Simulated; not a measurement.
Run report: ZnO, single-point calculation

The run: single-point calculation of ZnO (Fm-3m, 2 atoms in the cell). Method and program: DFT, r2SCAN, plane waves, norm-conserving potentials, no spin polarisation.

The structure was made by a generator, so it may or may not be a known phase.

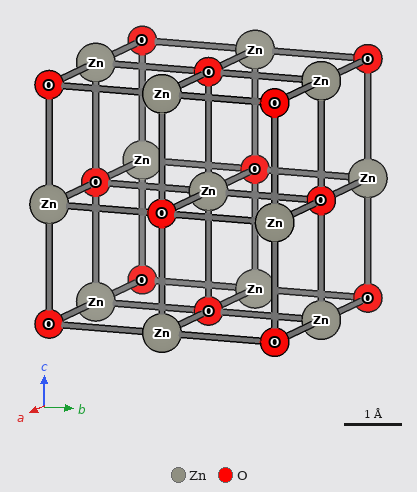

*The structure (ball-and-stick view of the cell 4 times as large as that of the calculation, set on its symmetry axes, seen slightly off an axis). An atom can appear more than once, as a periodic image.*

Near neighbours in the periodic cell (some may lie outside the picture): Zn has 6 O at 2.16 Å; O has 6 Zn at 2.16 Å.

**Summary**

```csv
quantity,value
outcome,converged
space group (tolerance 0.01 Å),Fm-3m (225)
electrons treated,26
free energy,−7185.9019 eV
Fermi energy,12.143 eV
gap on the k-point mesh,1.42 eV
pressure,−7.60 GPa
largest force (length of the vector),under 0.001 eV/Å
hardware,"1 thread of Intel Xeon @ 2.50GHz (Skylake/Cascade Lake), 189 GiB of memory available, shared host"
wall time,24 s
peak memory,0.65 GiB
```

**Notes**

Settings chosen away from the usual ones: hamiltonian.pseudopotentials set to {"kind": "nc"}; basis.ecutwfc removed. The cell is under a tension of 7.6 GPa at this level, so it is not at its equilibrium volume.

**Input**
```yaml
crystal:
  lattice:
    - [0.0, 2.1648821421, 2.1648821421]
    - [2.1648821421, 0.0, 2.1648821421]
    - [2.1648821421, 2.1648821421, 0.0]
  atoms:
    - { symbol: Zn, position: [0.5, 0.5, 0.5] }
    - { symbol: O, position: [0.0, 0.0, 0.0] }
kpoints:
  mp_grid: { grid: [12, 12, 12] }
hamiltonian:
  xc: r2scan
  pseudopotentials: { kind: nc }
scf:
  occupations: { method: gaussian, width: 0.02 }
output:
  forces: true
  eigenvalues: true
  stress: true
```

Command:
```bash
dft run input.yaml --threads 1 --pin off --max-ram 2560MiB --backend cpu --events-out ev --progress --plain --runs-dir out
```

**Log**
```
Engine: dft, x86_64-unknown-linux-gnu
Pseudopotentials: kind: nc
Pseudopotential: Zn, nc, valence charge 20, recommended cutoff 1306.14654 eV (normal), Zn.nc.paw
Pseudopotential: O, nc, valence charge 6, recommended cutoff 1290 eV (normal), O.nc.paw
Functional definition: r2SCAN
  parameter k0 = 0.174
  parameter k1 = 0.065
  parameter a1 = 4.9479
  exchange = r2scan_x(k0 = k0, k1 = k1, a1 = a1)
  correlation = r2scan_c
Crystal: 2 atoms, lattice volume = 20.292 Å³
Basis set: ecut = 1306.14654 eV, 2109 PW (Γ), exchange–correlation on 160×160×160 points (64 copies of the dense FFT grid, shifted against one another)
Bands: 17, of which v1, the nominal top of the filled ones, is band 13 counted from 1 (12 counted from 0)
Symmetry: 48 space group operations
Space group: Fm-3m (ITA 225), of the structure as read, at distance tolerance 2.7e-5 Å
k-points: 72 of 1728
Non-local potential: Zn, projectors of the file, l = 0: 2, l = 1: 2, l = 2: 2, l = 3: 1
Non-local potential: O, projectors of the file, l = 0: 2, l = 1: 2
Initial density: superposition of atomic densities (chi_scale 0.1, normalization cell, long waves kept (reshape's long-wave potential 0.00 eV rms))
Initial wavefunctions: pseudopotential atomic-orbital guess
Functional: x = r2scan, c = r2scan; τ floored in thin density (d = 2e-4 eV/Å³)
SCF iter   1: F=—  HF=-7186.578528 eV  |F-HF|=—  |Δ(HF+E_count)|=         —  Δρ=1.55e-1  dr2=2.33e0  dr2_τ=1.05e1  ethr=3.10e-3  ⟨swp⟩=6.3  Hψ=6662  notcnv=0
preconditioner: auto → none  [insulator: Δε(μ)=1.077 eV  Ē_g=17.858 eV  σ=0.020 eV  W_gap=1.00  n_scr=8 (ndim 8)  ℏωp=35.0 eV  f_vac=0.000  D(μ)=0.00/eV (n_scr^D=0)  ε∞_Penn≈4.8]
SCF iter   2: F=—  HF=-7185.960406 eV  |F-HF|=—  |Δ(HF+E_count)|=   6.18e-1  Δρ=5.22e-2  dr2=3.37e-1  dr2_τ=9.48e0  ethr=3.10e-3  ⟨swp⟩=3.0  Hψ=3495  notcnv=0
SCF iter   3: F=—  HF=-7185.897444 eV  |F-HF|=—  |Δ(HF+E_count)|=   6.30e-2  Δρ=2.33e-2  dr2=2.75e-2  dr2_τ=1.14e-1  ethr=1.30e-3  ⟨swp⟩=3.2  Hψ=2940  notcnv=0
SCF iter   4: F=—  HF=-7185.901047 eV  |F-HF|=—  |Δ(HF+E_count)|=   3.60e-3  Δρ=8.24e-3  dr2=4.41e-3  dr2_τ=3.86e-2  ethr=1.06e-4  ⟨swp⟩=3.2  Hψ=3002  notcnv=0
SCF iter   5: F=—  HF=-7185.901887 eV  |F-HF|=—  |Δ(HF+E_count)|=   8.40e-4  Δρ=1.12e-3  dr2=6.80e-5  dr2_τ=6.84e-4  ethr=1.70e-5  ⟨swp⟩=3.0  Hψ=2549  notcnv=0
SCF iter   6: F=—  HF=-7185.901890 eV  |F-HF|=—  |Δ(HF+E_count)|=   3.85e-6  Δρ=3.29e-4  dr2=1.15e-5  dr2_τ=7.09e-5  ethr=2.61e-7  ⟨swp⟩=2.8  Hψ=2260  notcnv=0
SCF iter   7: F=—  HF=-7185.901890 eV  |F-HF|=—  |Δ(HF+E_count)|=   4.94e-7  Δρ=4.04e-5  dr2=1.33e-7  dr2_τ=2.89e-7  ethr=4.44e-8  ⟨swp⟩=2.6  Hψ=2021  notcnv=0
SCF iter   8: F=-7185.901890 eV  HF=-7185.901890 eV  |F-HF|=3.23e-9  |Δ(HF+E_count)|=   4.91e-8  Δρ=1.00e-5  dr2=8.05e-9  dr2_τ=2.05e-8  ethr=3.85e-10  ⟨swp⟩=6.8  Hψ=6190  notcnv=0
SCF 1 converged in 8 iterations: F = -7185.901890 eV  dr2 = 8.05e-9
```

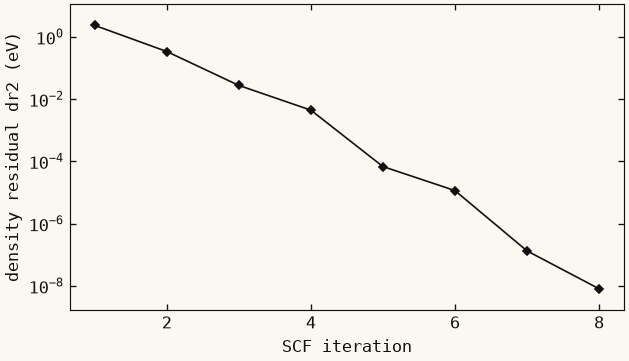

*Convergence of the self-consistent field: density residual dr2 against the SCF iteration.*

The residual falls at every step.

```
SCF converged after 8 iterations
Free energy (F): -7185.901890 eV
Harris-Foulkes:  -7185.901890 eV  (|F-HF|=3.23e-9)
Internal energy: -7185.901890 eV  (E = F + TS)
E sigma→0 (E₀):  -7185.901890 eV
Fermi energy:    12.143337 eV
--- Per-component energies (eV) ---
  E_band       = -540.843129
  E_kinetic    = 3191.539037
  E_local      = -5484.212469  (includes V_loc(G=0)·N_el)
  E_nonlocal   = -1652.261027
  E_hartree    = 2224.689503
  E_xc         = -1706.686312
  E_vxc        = -1117.458401  (∫ρ·V_xc dr)
  E_vtau       = 72.175837  (kinetic-family band-sum trace: ∫τ·v_τ [+ j·A + Jᵃ·Aᵃ] dr)
  E_ewald      = -3758.970622
  E_smearing   = -0.000000  (= −TS)
  E_closure    = -0.000000  (closes the sum)
  Σ components = -7185.901890   (vs F -7185.901890, Δ=0.00e0)
--- Forces (eV/Å), atoms counted from 1 ---
  atom   1  Zn     0.00000000    -0.00000000    -0.00000000
  atom   2  O     -0.00000000    -0.00000000    -0.00000000
  max |Σ_I F_I| component: 1.28e-27 eV/Å
--- Stress (GPa, compression-positive) ---
       -7.595497       0.000000      -0.000000
       -0.000000      -7.595497       0.000000
       -0.000000      -0.000000      -7.595497
  P = ⅓ Tr σ = -7.5955 GPa (-75.955 kbar)
--- Band table (eV; the first three rows and the last of 72) ---
  k-point 0: bands = ["-116.3053", "-68.8326", "-68.8326", "-68.8326", "-7.7259", "6.4781", "6.4781", "6.4781", "6.6817", "6.6817", "10.2012", "10.2012", "10.2012", "12.8509", "29.9980", "29.9980", "29.9980"]
  k-point 1: bands = ["-116.3052", "-68.8330", "-68.8326", "-68.8326", "-7.6565", "6.4353", "6.4774", "6.4774", "6.6162", "6.6162", "9.6061", "10.3006", "10.3006", "13.5176", "27.7363", "29.5514", "29.5514"]
  k-point 2: bands = ["-116.3052", "-68.8340", "-68.8328", "-68.8328", "-7.4605", "6.2491", "6.3312", "6.3312", "6.6029", "6.6029", "8.6510", "10.5535", "10.5535", "14.7371", "25.4434", "28.3610", "28.3610"]
  k-point 71: bands = ["-116.3048", "-68.8363", "-68.8363", "-68.8349", "-6.3367", "5.8277", "5.9569", "5.9569", "6.9454", "7.1390", "8.0733", "8.0733", "9.4130", "18.9078", "22.6708", "22.6708", "24.2531"]
```
